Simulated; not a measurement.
Band-structure calculation, with input and output: K

- system: K (Fm-3m, 1 atom in the cell)
- method: DFT, LDA, all-electron LAPW, scalar-relativistic, no spin polarisation

Figures and captions count atoms from 1; the log counts them from 0 in places.

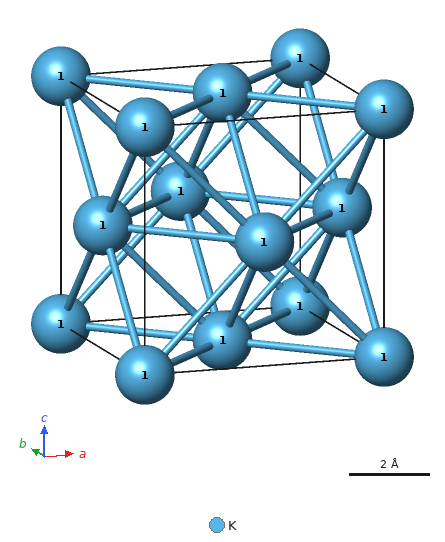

**Figure 1.** The structure as given in the input (ball-and-stick view of the cell 4 times as large as that of the calculation, set on its symmetry axes, seen slightly off an axis; atoms are numbered from 1 in the order of the input). An atom can appear more than once, as a periodic image. Near neighbours in the periodic cell (some may lie outside the picture): K has 12 K at 4.50 Å.

### The input
```yaml
crystal:
  lattice:
    - [0.0, 3.1802824005, 3.1802824005]
    - [3.1802824005, 0.0, 3.1802824005]
    - [3.1802824005, 3.1802824005, 0.0]
  atoms:
    - { symbol: K, position: [0.0, 0.0, 0.0] }
kpoints:
  mp_grid: { grid: [12, 12, 12] }
  band_path:
    path:
      - [0.0, 0.0, 0.0]
      - [0.5, 0.0, 0.5]
      - [0.625, 0.25, 0.625]
      - [0.375, 0.375, 0.75]
      - [0.0, 0.0, 0.0]
      - [0.5, 0.5, 0.5]
      - [0.5, 0.25, 0.75]
      - [0.5, 0.0, 0.5]
    npoints: 14
scf:
  occupations: { method: fermi_dirac, width: 0.08 }
hamiltonian:
  xc: lda
  pseudopotentials: { kind: all_electron, lapw: { basis_error: 0.001 } }
output:
  forces: true
  stress: true
  eigenvalues: true
  populations: true
  dos: { projected: true, de: 0.2, e_range: [-14, 8] }
```

Hardware: 1 thread of Arm Neoverse V1, 24 GiB of memory available, shared host.

Launched with:
```bash
dft run input.yaml --threads 1 --pin off --max-ram 2048MiB --backend cpu --events-out ev --progress --plain --runs-dir out
```

### Output
```
K: projections on atomic orbitals take those of the free atom 1s2 2s2 2p6 3s2 3p6 4s1, of charge +0.00 (hamiltonian.pseudopotentials.projection_atoms)
LAPW: plane waves up to 3.922 Å⁻¹, error target 1.0e-3 eV per atom; small_component_spin mean_spin; K in spheres of 2.249 Å, 9 of its electrons in bands, Dirac shells [] (how accurate: hamiltonian.pseudopotentials.lapw.basis_error, Limitations)
Engine: dft, aarch64-unknown-linux-gnu
Pseudopotentials: kind: all_electron
Pseudopotential: K, LAPW, valence charge 9, lapw/all_electron/scalar/gaussian/K, Koelling and Harmon's equation, gaussian nucleus
Functional definition: SPW92
  exchange = slater_x
  correlation = pw_c
Crystal: 1 atoms, lattice volume = 64.332 Å³
Basis set: ecut = 58.61953012487587 eV, 59 PW (Γ), exchange–correlation at level 2
Bands: 9, of which v1, the nominal top of the filled ones, is band 5 counted from 1 (4 counted from 0)
Symmetry: 48 space group operations
Space group: Fm-3m (ITA 225), of the structure as read, at distance tolerance 4.0e-5 Å
k-points: 72 of 1728
Non-local potential: K, projectors of the file, none
Initial density: superposition of atomic densities (chi_scale 0.1, normalization cell)
Initial wavefunctions: plane waves of lowest kinetic energy (no species holds an atomic orbital)
Functional: x = slater, c = lda
iter 1 solved again at ethr=1.81e-5 eV; its pass at ethr=1.00e-1 eV (dr2=1.63e-3 eV) is discarded
SCF iter   1: F=—  HF=-16343.182535 eV  |F-HF|=—  |Δ(HF+E_count)|=         —  Δρ=1.14e-3  dr2=1.63e-3  ethr=1.81e-5  ⟨swp⟩=4.5  Hψ=5456  notcnv=0
preconditioner: auto → none  [metal: Δε(μ)=0.094 eV  Ē_g=4.200 eV  σ=0.080 eV  W_gap=0.27  n_scr=8 (ndim 8)  ℏωp=4.6 eV  f_vac=0.000  D(μ)=0.70/eV (n_scr^D=0)  sad-step TF]
SCF iter   2: F=—  HF=-16343.180782 eV  |F-HF|=—  |Δ(HF+E_count)|=   1.75e-3  Δρ=7.90e-4  dr2=8.81e-4  ethr=1.81e-5  ⟨swp⟩=2.0  Hψ=2220  notcnv=0
iter 3 solved again at ethr=9.24e-7 eV; its pass at ethr=9.78e-6 eV (dr2=8.31e-5 eV) is discarded
SCF iter   3: F=—  HF=-16343.180926 eV  |F-HF|=—  |Δ(HF+E_count)|=   1.44e-4  Δρ=2.32e-4  dr2=8.31e-5  ethr=9.24e-7  ⟨swp⟩=2.0  Hψ=3504  notcnv=0
SCF iter   4: F=—  HF=-16343.180965 eV  |F-HF|=—  |Δ(HF+E_count)|=   3.90e-5  Δρ=3.01e-5  dr2=1.56e-6  ethr=9.24e-7  ⟨swp⟩=2.0  Hψ=2221  notcnv=0
SCF iter   5: F=-16343.180966 eV  HF=-16343.180966 eV  |F-HF|=2.74e-9  |Δ(HF+E_count)|=   1.03e-6  Δρ=1.62e-6  dr2=3.65e-9  ethr=1.73e-8  ⟨swp⟩=2.8  Hψ=2280  notcnv=0
SCF 1 converged in 5 iterations: F = -16343.180966 eV  dr2 = 3.65e-9
```

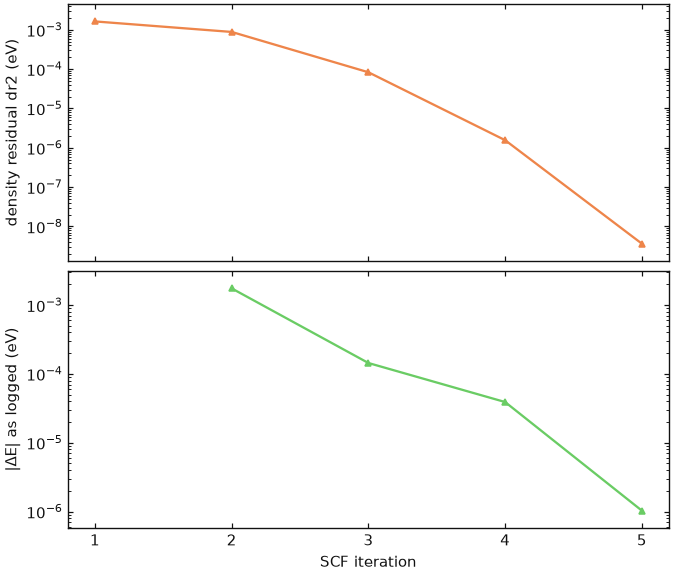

**Figure 2.** Convergence of the self-consistent field: density residual dr2 and size of the energy change against the SCF iteration. The residual falls at every step.

```
NSCF: frozen V_eff on 99 k-points
SCF converged after 5 iterations
Free energy (F): -16343.180966 eV
Harris-Foulkes:  -16343.180966 eV  (|F-HF|=2.74e-9)
Internal energy: -16343.166016 eV  (E = F + TS)
E sigma→0 (E₀):  -16343.173491 eV
Entropy (-TS):   -0.014950 eV (-14.950 meV/atom)
Fermi energy:    2.334235 eV
--- Per-component energies (eV) ---
  E_band       = -136.124164
  E_kinetic    = 16444.814375
  E_xc         = -866.558060
  E_electrostatic = -31921.422331  (all electrons and nuclei)
  E_smearing   = -0.014950  (= −TS)
  E_closure    = 0.000000  (closes the sum)
  E_atoms      = -16342.010814  (free atoms, spherical and without spin; not in F)
  Σ components = -16343.180966   (vs F -16343.180966, Δ=0.00e0)
  Basis errors (estimates in eV, not in F): energy 2.2e-4 per atom: plane waves 2.2e-4 (1.1e-4 summed), levels above the bands 1.4e-30, relativity 9.5e-11, radial functions 3.2e-6, core shells 7.4e-12; eigenvalues (radial functions only) 3.7e-6; not estimated: angular momenta, meshes, grids; target (lapw.basis_error) 1.0e-3; muffin-tin radii K 2.249 Å
--- Forces (eV/Å), atoms counted from 1 ---
  atom   1  K     -0.00000000     0.00000000    -0.00000000
  max |Σ_I F_I| component: 3.85e-33 eV/Å
--- Stress (GPa, compression-positive) ---
        0.004587       0.000000      -0.000000
        0.000000       0.004587       0.000000
       -0.000000       0.000000       0.004587
  P = ⅓ Tr σ = 0.0046 GPa (0.046 kbar)
--- Band table (eV; the first three rows and the last of 72) ---
  k-point 0: bands = ["-29.4451", "-13.0723", "-13.0723", "-13.0723", "-0.0217", "6.5465", "6.5465", "6.5465", "7.8527"]
  k-point 1: bands = ["-29.4446", "-13.0799", "-13.0733", "-13.0733", "0.0701", "6.3261", "6.5844", "6.5844", "7.7784"]
  k-point 2: bands = ["-29.4432", "-13.1006", "-13.0761", "-13.0761", "0.3406", "5.7965", "6.6521", "6.6521", "7.6668"]
  k-point 71: bands = ["-29.4351", "-13.1446", "-13.1446", "-13.1135", "3.7671", "4.1553", "4.1553", "5.5479", "8.6051"]
--- Löwdin populations: 1 site ---
  site symbol       q [e]
     0      K     18.9686
  spilling = 0.001654 (of n_electrons = 19.000000)
```

### File populations.tsv
```
# site	symbol	l	j	q
# orbitals = lowdin
# n_electrons = 19.000000
# spilling = 0.001654
# projection_atom_K: 1s2 2s2 2p6 3s2 3p6 4s1
0	K	0_1S	-	1.999990
0	K	0_2S	-	1.999696
0	K	0_3S	-	1.992343
0	K	0_4S	-	0.979543
0	K	1_2P	-	5.999973
0	K	1_3P	-	5.997023
```

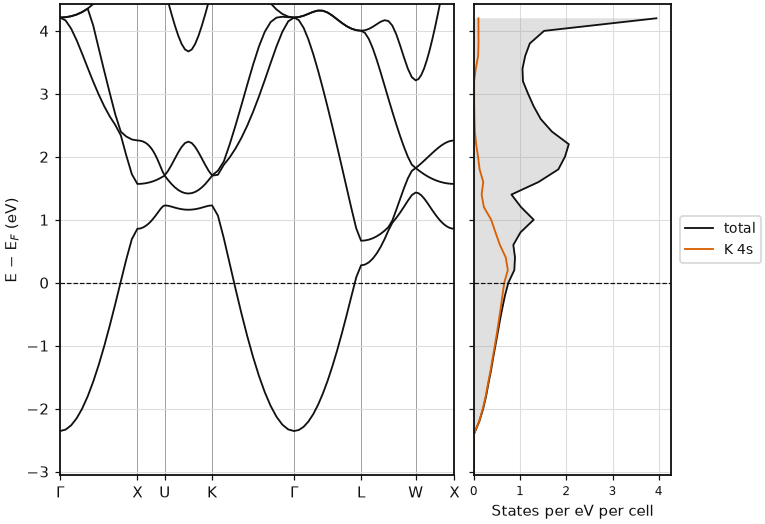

**Figure 3.** Band structure along Γ–X–U–K–Γ–L–W–X and density of states (projected on atomic shells), with energies from the Fermi level. Bands cross the Fermi level: a metal at this level of theory.

### Key numbers

```json
{"quantity": "outcome", "value": "converged"}
{"quantity": "space group (tolerance 0.01 Å)", "value": "Fm-3m (225)"}
{"quantity": "electrons in bands", "value": "9"}
{"quantity": "free energy", "value": "−16343.1810 eV"}
{"quantity": "Fermi energy", "value": "2.334 eV"}
{"quantity": "pressure", "value": "0.00 GPa"}
{"quantity": "electronic character", "value": "metal"}
{"quantity": "largest force (length of the vector)", "value": "under 0.001 eV/Å"}
{"quantity": "wall time", "value": "3.6 s"}
{"quantity": "peak memory", "value": "0.2 GiB"}
```
